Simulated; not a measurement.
Run report: InGa3N4, band-structure calculation (part 1 of 2)

- system: InGa3N4 (P-43m, 8 atoms in the cell)
- method: DFT, PBE0, plane waves, PAW, no spin polarisation

The structure was built on a prototype by a generator; it need not be a known phase. The geometry comes from this level: r2SCAN. Figures and captions count atoms from 1; the log counts them from 0 in places.

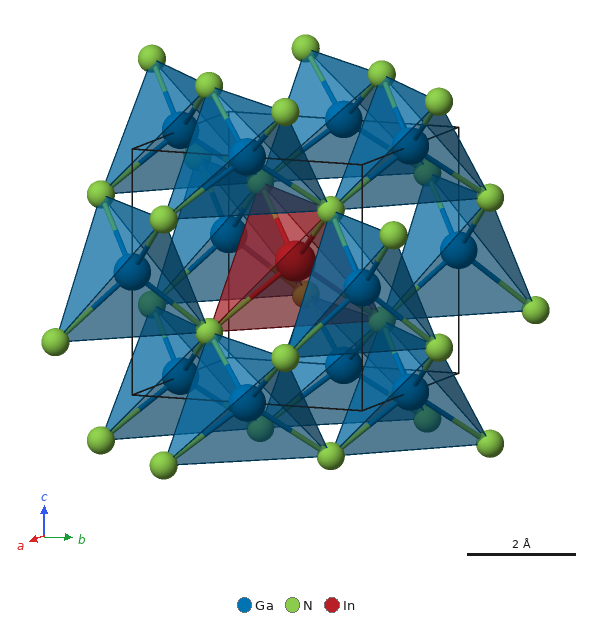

The structure as given in the input (polyhedral view of the cell of the calculation, seen slightly off an axis; polyhedra are completed across the faces of the cell). An atom can appear more than once, as a periodic image.

**The input**
```yaml
crystal:
  lattice:
    - [4.6230061373, 0.0, 0.0]
    - [0.0, 4.6230061373, 0.0]
    - [0.0, 0.0, 4.6230061373]
  atoms:
    - { symbol: Ga, position: [0.5, 0.0, 0.0] }
    - { symbol: "N", position: [0.7644972765, 0.2355027235, 0.2355027235] }
    - { symbol: Ga, position: [0.0, 0.5, 0.0] }
    - { symbol: "N", position: [0.2355027235, 0.7644972765, 0.2355027235] }
    - { symbol: Ga, position: [0.0, 0.0, 0.5] }
    - { symbol: "N", position: [0.2355027235, 0.2355027235, 0.7644972765] }
    - { symbol: In, position: [0.5, 0.5, 0.5] }
    - { symbol: "N", position: [0.7644972765, 0.7644972765, 0.7644972765] }
kpoints:
  mp_grid: { grid: [4, 4, 4] }
  band_path:
    path: [[0.0, 0.0, 0.0], [0.0, 0.5, 0.0], [0.5, 0.5, 0.0], [0.5, 0.5, 0.5]]
    npoints: 1
hamiltonian:
  xc: pbe0
scf:
  occupations: { method: fixed }
  n_extra_bands: 6
output:
  forces: true
  stress: true
  eigenvalues: true
```

Machine: 4 threads of Intel Xeon (Granite Rapids), 32 GiB of memory available, shared host.

Run as:
```bash
dft run input.yaml --threads 4 --pin off --max-ram 6451MiB --backend cpu --events-out ev --progress --plain --runs-dir out
```

**Output**
```
Warning: output.stress: scf.convergence.dr2_threshold = 1e-7 eV (the SCF's general default) is looser than the 8e-10 eV advised for a printed stress (1e-10 eV for each atom of the cell: 8). What an SCF threshold leaves in a stress goes as its square root, and in the free energy as the threshold itself, and one threshold admits the most on a small cell: of the crystals measured, under no hybrid functional and no lock of the moments, on runs that ended without the residual-converged pass, on stresses that held no estimate of that error, the worst erred by over 100 MPa in a component at 1e-7 eV an atom and by under 5 at 1e-10. Set scf.convergence.dr2_threshold to 8e-10 eV or tighter. The threshold is an SCF's pass mark: one that does not reach it within its budget of iterations ends unconverged, or closes short of it on a stop that the run arms, and scf.convergence.dr2_threshold's page says what that costs each kind of run
Warning: output.stress: scf.exx.energy_threshold = 1e-6 eV is looser than the 8e-8 eV advised for a stress under a hybrid functional (1e-8 eV for each atom of the cell: 8). Every SCF of the exchange loop can meet its threshold on dr2 while the loop round them stops early: no threshold on dr2 bounds what that leaves in the stress. Set scf.exx.energy_threshold to 8e-8 eV or tighter. The threshold is the loop's pass mark: a loop that does not reach it within its budget of cycles ends unconverged, and scf.exx.energy_threshold's page has the law
scf.n_extra_bands = 6 over 36 filled bands (N_el = 72.0): the run solves 42 bands
Engine: dft, x86_64-unknown-linux-gnu
Pseudopotentials: kind: paw
Pseudopotential: Ga, paw, valence charge 13, recommended cutoff 420 eV (normal), Ga.paw
Pseudopotential: N, paw, valence charge 5, recommended cutoff 420 eV (normal), N.paw
Pseudopotential: In, paw, valence charge 13, recommended cutoff 420 eV (normal), In.paw
Functional definition: PBE0
  parameter a = 0.25
  parameter kappa = 0.804
  parameter beta = 0.06672455060314922
  exchange = (1 - a)*pbe_x(kappa = kappa, mu = beta*pi^2/3) + a*exact_x
  correlation = pbe_c(beta = beta)
davidson cushion auto → on  (no smearing: the cushion is to keep the highest requested band from converging to the state above it; pin scf.eigensolver.cushion to override)
Crystal: 8 atoms, lattice volume = 98.804 Å³
Basis set: ecut = 420 eV, 1935 PW (Γ), exchange–correlation on 64×64×64 points (8 copies of the dense FFT grid, shifted against one another)
Bands: 42, of which v1, the nominal top of the filled ones, is band 36 counted from 1 (35 counted from 0)
Symmetry: 24 space group operations
Space group: P-43m (ITA 215), of the structure as read, at distance tolerance 4.6e-5 Å
k-points: 10 of 64 (time reversal used)
Non-local potential: Ga, projectors of the file, l = 0: 2, l = 1: 2, l = 2: 3, l = 3: 1
Non-local potential: N, projectors of the file, l = 0: 2, l = 1: 2, l = 2: 1
Non-local potential: In, projectors of the file, l = 0: 2, l = 1: 2, l = 2: 2, l = 3: 2
PAW form: soft (Blöchl's): semilocal exchange-correlation on the pseudo side does not see the compensation charge
PAW frozen core: Ga, regenerated for the run's functional, and the local potential with it (the file was generated under x = pbe(κ = 0.804, μ = 0.2195149727645171), c = pbe(β = 0.06672455060314922))
PAW frozen core: N, regenerated for the run's functional, and the local potential with it (the file was generated under x = pbe(κ = 0.804, μ = 0.2195149727645171), c = pbe(β = 0.06672455060314922))
PAW frozen core: In, regenerated for the run's functional, and the local potential with it (the file was generated under x = pbe(κ = 0.804, μ = 0.2195149727645171), c = pbe(β = 0.06672455060314922))
PAW one-centre angular grid: Ga, 590 points (default); XC on 64 Gauss nodes
PAW one-centre angular grid: N, 110 points (default); XC on 64 Gauss nodes
PAW one-centre angular grid: In, 590 points (default); XC on 64 Gauss nodes
Initial density: superposition of atomic densities (neutral atoms: chi_scale 0, normalization atom), corrected by the library's trained network
Initial wavefunctions: pseudopotential atomic-orbital guess
Functional: x = pbe(κ = 0.804, μ = 0.2195149727645171), c = pbe(β = 0.06672455060314922), warm-up for x = 0.75 pbe(κ = 0.804, μ = 0.2195149727645171) + 0.25 exact, c = pbe(β = 0.06672455060314922)
SCF iter   1: F=—  HF=-18484.943907 eV  |F-HF|=—  |Δ(HF+E_count)|=         —  Δρ=1.55e-3  dr2=1.83e-3  ethr=1.77e-3  ⟨swp⟩=7.6  Hψ=1953  notcnv=0
preconditioner: auto → none  [insulator: Δε(μ)=1.004 eV  Ē_g=15.442 eV  n_scr=26 (ndim 8)  ℏωp=31.7 eV  f_vac=0.002]
SCF iter   2: F=—  HF=-18484.945913 eV  |F-HF|=—  |Δ(HF+E_count)|=   2.01e-3  Δρ=6.01e-4  dr2=2.09e-4  ethr=2.54e-6  ⟨swp⟩=5.8  Hψ=1691  notcnv=0
SCF iter   3: F=-18484.946097 eV  HF=-18484.946043 eV  |F-HF|=5.39e-5  |Δ(HF+E_count)|=   1.29e-4  Δρ=2.88e-4  dr2=3.98e-5  ethr=2.91e-7  ⟨swp⟩=3.3  Hψ=1107  notcnv=0
SCF 1 stopped early in 3 iterations: F = -18484.946097 eV  dr2 = 3.98e-5
  greatest PAW one-centre occupation: 0.995 electrons in one spin orbital (limit 2), on the Ga atom at site 2 (counted from 0), in its partial waves of l = 2
Initial density: handed on by an earlier stage of this run
Initial wavefunctions: those handed on with the density
Functional: x = 0.75 pbe(κ = 0.804, μ = 0.2195149727645171) + 0.25 exact, c = pbe(β = 0.06672455060314922)
Frozen-core exchange: fock
SCF iter   1: F=—  HF=-18489.888413 eV  |F-HF|=—  |Δ(HF+E_count)|=         —  Δρ=1.46e-2  dr2=8.92e-2  ethr=5.53e-7  ⟨swp⟩=8.6  Hψ=2471  notcnv=0
preconditioner: auto → none  [insulator: Δε(μ)=2.715 eV  Ē_g=19.066 eV  n_scr=26 (ndim 8)  ℏωp=31.7 eV  f_vac=0.002]
SCF iter   2: F=—  HF=-18489.849136 eV  |F-HF|=—  |Δ(HF+E_count)|=   3.93e-2  Δρ=3.98e-3  dr2=1.32e-2  ethr=5.53e-7  ⟨swp⟩=5.0  Hψ=1851  notcnv=0
SCF iter   3: F=—  HF=-18489.890733 eV  |F-HF|=—  |Δ(HF+E_count)|=   4.16e-2  Δρ=3.98e-3  dr2=7.16e-3  ethr=5.53e-7  ⟨swp⟩=5.1  Hψ=1793  notcnv=0
SCF iter   4: F=—  HF=-18489.889396 eV  |F-HF|=—  |Δ(HF+E_count)|=   1.34e-3  Δρ=1.35e-3  dr2=7.98e-4  ethr=5.53e-7  ⟨swp⟩=4.0  Hψ=1407  notcnv=0
SCF iter   5: F=—  HF=-18489.890380 eV  |F-HF|=—  |Δ(HF+E_count)|=   9.84e-4  Δρ=6.57e-4  dr2=3.03e-4  ethr=5.53e-7  ⟨swp⟩=4.2  Hψ=1135  notcnv=0
iter 6 solved again at ethr=1.27e-8 eV; its pass at ethr=3.94e-7 eV (dr2=9.14e-6 eV) is discarded
SCF iter   6: F=-18489.890289 eV  HF=-18489.890297 eV  |F-HF|=7.59e-6  |Δ(HF+E_count)|=   8.28e-5  Δρ=8.84e-5  dr2=1.62e-5  ethr=1.27e-8  ⟨swp⟩=3.3  Hψ=2217  notcnv=0
SCF 2 stopped early in 6 iterations: F = -18489.890289 eV  dr2 = 1.62e-5
  Residual-converged pass: ⟨swp⟩=3.9  Hψ=1303  notcnv=0  max |occ|·‖R‖ = 6.3e-6 eV (tolerance 6.7e-6 eV)  dr2=1.64e-5  dr2_onsite=4.15e-7  max |Δocc| = 0.0e0
  greatest PAW one-centre occupation: 0.996 electrons in one spin orbital (limit 2), on the Ga atom at site 4 (counted from 0), in its partial waves of l = 2
hybrid outer 1: dexx = +4.883e-2 eV, tail = 1.51e-4 eV
Frozen-core exchange: fock
SCF iter   1: F=—  HF=-18489.889223 eV  |F-HF|=—  |Δ(HF+E_count)|=         —  Δρ=3.47e-5  dr2=1.41e-6  ethr=1.05e-6  ⟨swp⟩=3.2  Hψ=988  notcnv=0
preconditioner: auto → none  [insulator: Δε(μ)=2.808 eV  Ē_g=18.943 eV  n_scr=26 (ndim 8)  ℏωp=31.7 eV  f_vac=0.002]
SCF iter   2: F=—  HF=-18489.889230 eV  |F-HF|=—  |Δ(HF+E_count)|=   6.34e-6  Δρ=2.86e-5  dr2=8.31e-7  ethr=1.18e-9  ⟨swp⟩=5.8  Hψ=1806  notcnv=0  defer=1
SCF iter   3: F=—  HF=-18489.889229 eV  |F-HF|=—  |Δ(HF+E_count)|=   2.22e-7  Δρ=5.36e-6  dr2=3.11e-8  ethr=1.00e-9  ⟨swp⟩=3.1  Hψ=1096  notcnv=0
SCF iter   4: F=—  HF=-18489.889230 eV  |F-HF|=—  |Δ(HF+E_count)|=   1.90e-7  Δρ=3.01e-6  dr2=6.83e-9  ethr=1.54e-11  ⟨swp⟩=5.8  Hψ=1712  notcnv=0  defer=6
SCF iter   5: F=-18489.889230 eV  HF=-18489.889230 eV  |F-HF|=1.82e-11  |Δ(HF+E_count)|=   1.37e-9  Δρ=3.90e-7  dr2=4.04e-10  ethr=8.65e-12  ⟨swp⟩=3.3  Hψ=1305  notcnv=0  defer=1
SCF 3 converged in 5 iterations: F = -18489.889230 eV  dr2 = 4.04e-10
  Residual-converged pass: ⟨swp⟩=3.0  Hψ=916  notcnv=0  max |occ|·‖R‖ = 8.8e-7 eV (tolerance 8.9e-7 eV)  dr2=4.06e-10  dr2_onsite=1.09e-10  max |Δocc| = 0.0e0
  greatest PAW one-centre occupation: 0.996 electrons in one spin orbital (limit 2), on the Ga atom at site 2 (counted from 0), in its partial waves of l = 2
```

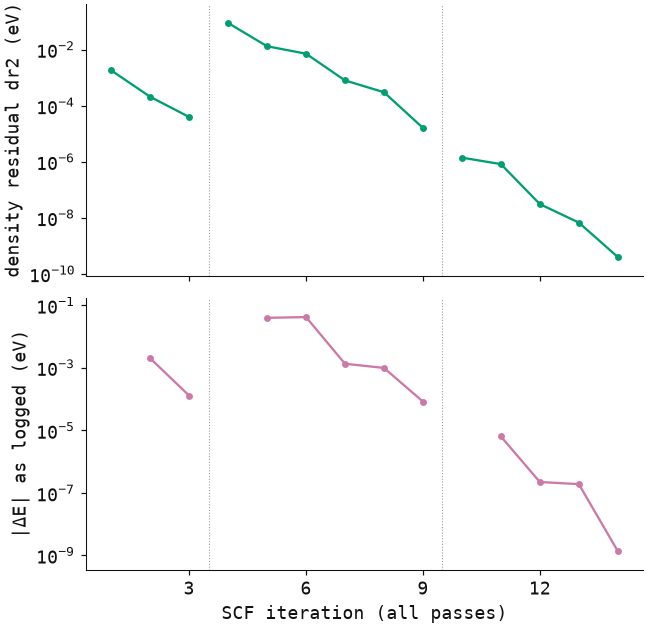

Convergence of the self-consistent field: density residual dr2 and size of the energy change against the SCF iteration. The run starts with a semilocal functional; after that each stretch between dotted lines is one SCF of the hybrid functional between two exact rebuilds of the exchange operator by the outer loop. Early passes are stopped at a loose threshold. The passes take 3, 6 and 5 iterations.

```
hybrid outer 2: dexx = +2.929e-6 eV, tail = 5.83e-8 eV, Δε = 3.83e-3 eV (about 9.60e-5 eV left of the loop's levels), ΔF = 7.21e-4 eV/Å (tail 2.53e-4)
NSCF: frozen V_eff on 4 k-points
hybrid SCF converged: 2 outer / 11 inner (+3 warm-up), last move |dexx| = 2.93e-6 eV, tail = 5.83e-8 eV
Stability not checked: this state was not tested for a lower state beside it, because the functional holds exact exchange (a hybrid, or Hartree-Fock), whose exchange loop this test does not read (fock_operator; see scf.lower_state_search)
Free energy (F): -18489.889230 eV
Frozen-core exchange: fock
Harris-Foulkes:  -18489.889230 eV  (|F-HF|=1.82e-11)
Internal energy: -18489.889230 eV  (E = F + TS)
E sigma→0 (E₀):  -18489.889230 eV
Fermi energy:    8.571186 eV
--- Per-component energies (eV) ---
  E_band       = -196.052200
  E_kinetic    = 1114.244967
  E_local      = -7158.689762  (includes V_loc(G=0)·N_el)
  E_nonlocal   = 1839.952803
  E_hartree    = 3216.401913
  E_xc         = -508.295642
  E_vxc        = -444.715022  (∫ρ·V_xc dr)
  E_exx        = -261.638921  (= α·E_x^exact, valence–valence)
  E_paw        = -10548.989302  (= ΣΔE_a)
  E_vpaw       = -1456.370588  (= ΣTr[D̂ρ^β])
  E_aug_tail   = 0.000073  (compensation charges beyond the density's cutoff)
  E_ewald      = -6183.496967
  E_core_change = 0.621608  (= ΣΔE_core)
  E_smearing   = -0.000000  (= −TS)
  E_closure    = 0.000000  (closes the sum)
  Σ components = -18489.889230   (vs F -18489.889230, Δ=0.00e0)
```

Time and hardware: the PBE0 single point behind this (8 atoms in its input) took 33 s of wall time on 4 threads of Intel Xeon 6975P-C (Granite Rapids). The machine was shared, so the time is rough. The program was a development build.
